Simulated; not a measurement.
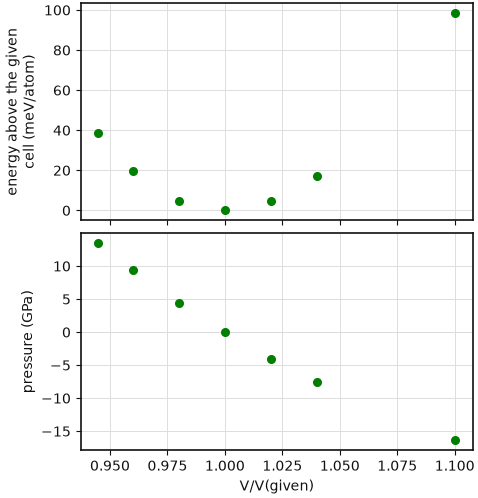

The figure shows the energy above the given cell and pressure against V/V(given) for ZrOs, space group Pm-3m (No. 221) (cell built by us, not taken from a database).

Cell as given: a = 3.281 Å, b = 3.281 Å, c = 3.281 Å, α = 90.00°, β = 90.00°, γ = 90.00°; 2 atoms.

Computed with an electronic-structure code: plane-wave density functional theory, PAW datasets, Gaussian smearing 0.05 eV: equation of state, the given cell scaled in volume with shape and atoms relaxed at each volume (as far as symmetry leaves them free); third-order Birch-Murnaghan fit. Level: PBE, no spin polarisation.

- PAW set: soft_2
- wave cutoff: 420 eV
- k mesh: 10×10×10

V(given) is 17.66 Å³/atom.

The point at V/V(given) 1.070 is left out of the plot. What does the calculation give there?

```tsv
V/V(given)	energy above the given cell (meV/atom)	pressure (GPa)
1.070	50.65	-12.4
```

Run times: 8 of the runs behind this (PBE single point; inputs of 2 atoms) needed 1.2 to 11 s of wall time each (median 1.8 s), on 2 threads of Arm Neoverse V1. The hosts were shared, so the times are rough. The program was a development build.
